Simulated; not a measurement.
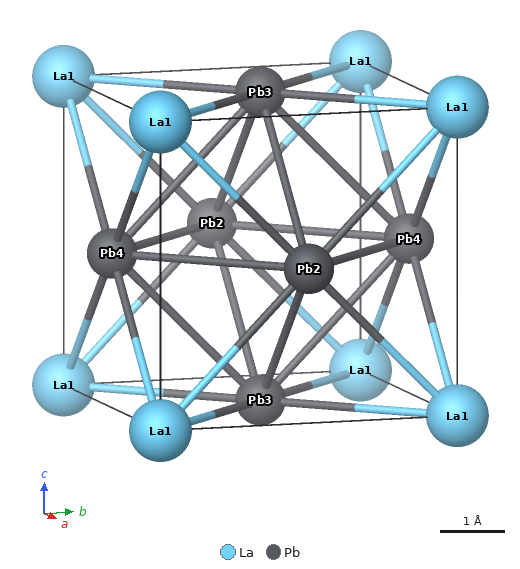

This is a crystal of LaPb$_{3}$ (built on the AuCu3 type). Style: ball-and-stick. Shown: the cell of the calculation, slightly off an axis.

Computed with DFT PBEsol, scalar-relativistic, plane waves, PAW. Settings: plane-wave cutoff 420 eV; k-point mesh 6 × 6 × 6; occupations gaussian; smearing width 0.05 eV; no spin polarisation.

Now this is done to it. The cell is strained by +1.0 % along [1 0 −1], −1.0 % along [1 0 1], none along the third axis (volume 0.0 %), the atoms keeping their fractional coordinates. No relaxation follows.

Input
```yaml
crystal:
  lattice:
    - [4.8802990918, 0.0, -0.0488029909]
    - [0.0, 4.8802990918, 0.0]
    - [-0.0488029909, 0.0, 4.8802990918]
  atoms:
    - { symbol: La, position: [0.0, 0.0, 0.0] }
    - { symbol: Pb, position: [0.0, 0.5, 0.5] }
    - { symbol: Pb, position: [0.5, 0.5, 0.0] }
    - { symbol: Pb, position: [0.5, 0.0, 0.5] }
basis:
  ecutwfc: 420
  ecutrho_ratio: 4
kpoints:
  mp_grid: { grid: [6, 6, 6] }
hamiltonian:
  xc: pbesol
scf:
  occupations: { method: gaussian, width: 0.05 }
output:
  forces: true
  stress: true
  eigenvalues: true
```

**Predict the response.**

It costs 1.4 meV per atom. Pressure: 0.0 GPa before, 0.0 GPa after. The principal stresses (compression positive) are 0.7 GPa along [1 0 1], 0.1 GPa along b, −0.6 GPa along [1 0 −1]. All forces vanish by symmetry. Near-neighbour distances before and after: La–Pb 3.451 → 3.416 to 3.485 Å, Pb–Pb 3.451 → 3.416 to 3.485 Å. The space group (tolerance 0.01 Å) goes from Pm-3m (No. 221) to Cmmm (No. 65).

Of two timed runs behind this (PBEsol single point; inputs of 4 atoms), the shorter took 3.1 s of wall time and the longer 7 s, on 4 threads (processor not recorded). The program was a development build.
